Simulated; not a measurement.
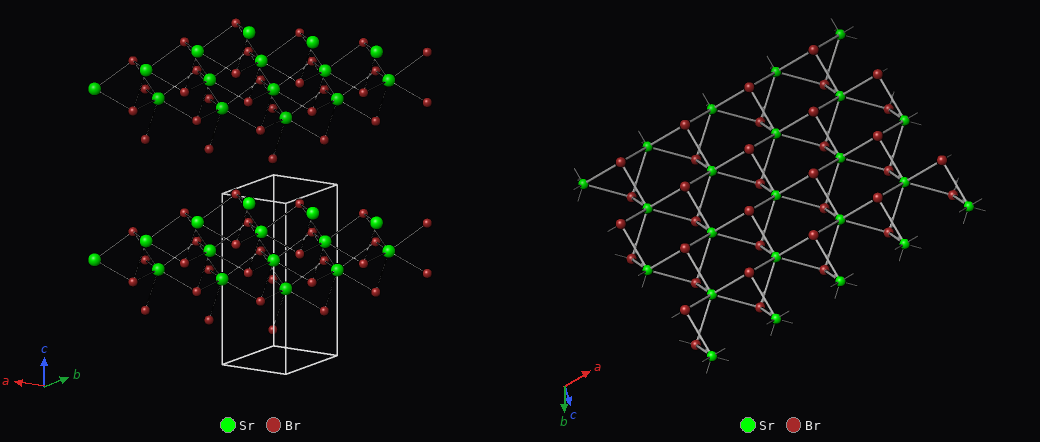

Left: the structure. Right: its underlying net. Nodes are coloured by element. One layer is drawn. Short stubs are edges that leave the cut-out.

System SrBr₂ (space group P-6m2, No. 187); source of the atomic positions: the input geometry of an electronic-structure calculation (not necessarily at equilibrium); the starting structure was generated, so it need not be a known form of this composition.

Bonds are taken as Br–Sr below 3.5 Å; no other contact counts. Atoms with one bond or none are removed and atoms with two bonds are replaced by edges, until no such atom is left.

The result is a binodal (3,6)-connected, two-periodic (layers) net: Br is a 3-connected node; Sr is a 6-connected node, in the ratio 2:1. It is the net of the trigonal-prismatic layers of 2H-MoS2. The layers lie parallel to (001).

```csv
node,links,point symbol,coordination sequence
Br,3,4^3,3 13 9 24 15
Sr,6,4^3.6^12,6 6 18 12 30
```

The PBE single point behind this (3 atoms in its input) took 43 s of wall time on one thread of Arm Neoverse V1, with a peak memory of 0.52 GiB. The host was shared, so the time is rough. The program was a development build.
